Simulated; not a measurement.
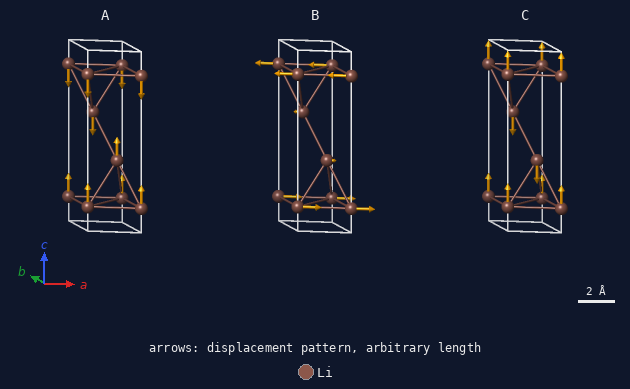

Modes of crystalline Li (a generated structure), space group P-3m1 (No. 164), at the zone centre (one member of each degenerate set). The orange arrows give the relative displacements of the atoms. Style: ball-and-stick. Shown: the cell of the calculation, slightly off an axis.

All numbers below come from DFT PBE, scalar-relativistic, plane waves, PAW.

The frequencies depend somewhat on the k-mesh and the smearing.

Question: Which are infrared-active and which Raman-active?

Answer: A is A₁g, Raman-active by symmetry (234 cm⁻¹). B is E_g, Raman-active by symmetry (74i cm⁻¹). C is A₂u, infrared-active by symmetry (237 cm⁻¹). The crystal has a centre of inversion, so no mode is both. In a metal the free carriers screen the infrared response.

Run time: the PBE phonon run behind this took 4.8 min (wall time) on one thread of Arm Neoverse N1, with a peak memory of 1.6 GiB. The host was shared, and the program was a development build.
